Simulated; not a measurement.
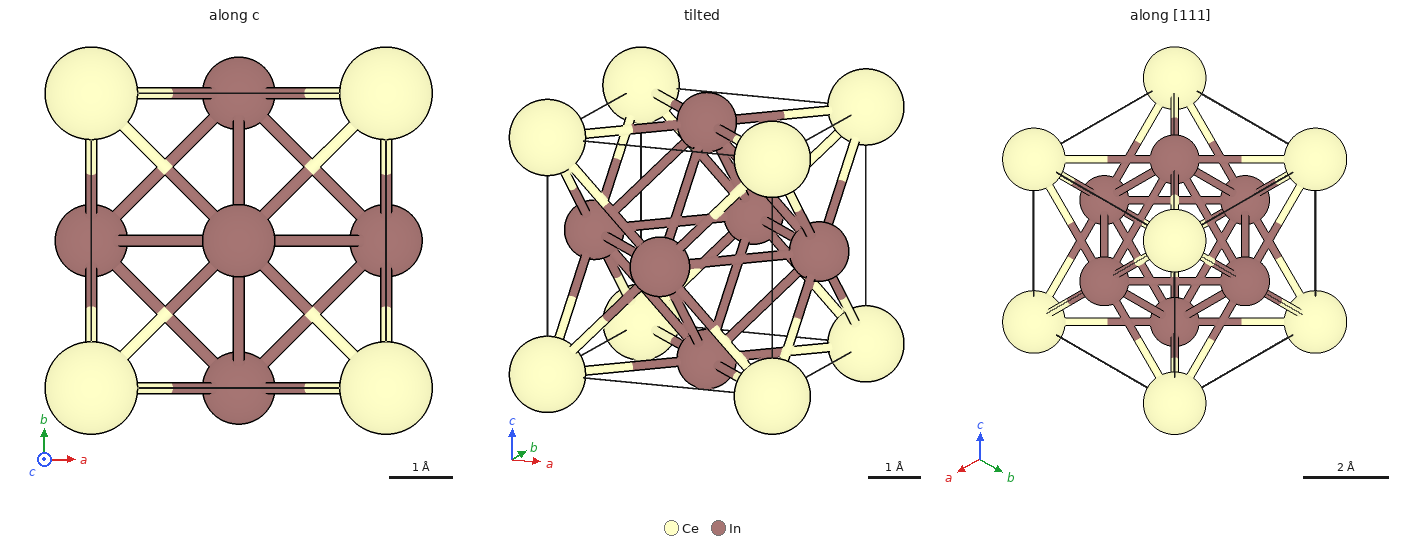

Shown here is a ball-and-stick view of the crystal, taken along the c axis, slightly off an axis and along [111]. The parallelepiped is the conventional unit cell.

> What ratio of elements does the structure have?

CeIn$_{3}$. The cell holds 1 Ce, 3 In, counting shared atoms by their share.

> Determine the space group.

Pm-3m (No. 221), with Ce on 1a and In on 3c.

> How far does the bonding extend?

The bonds build a three-dimensional framework.

Provenance: a structure type known for this compound. Earlier steps of the study, as a rule a relaxation of our own, may have changed the cell and positions, so they can lie some per cent off the listed ones. It was the input of a calculation with the program.

Time and hardware: the PBE single point behind this (4 atoms in its input) needed 2.4 s of wall time on 4 threads of Arm Neoverse V2, with a peak memory of 0.46 GiB. The host was shared, and the program was a development build.
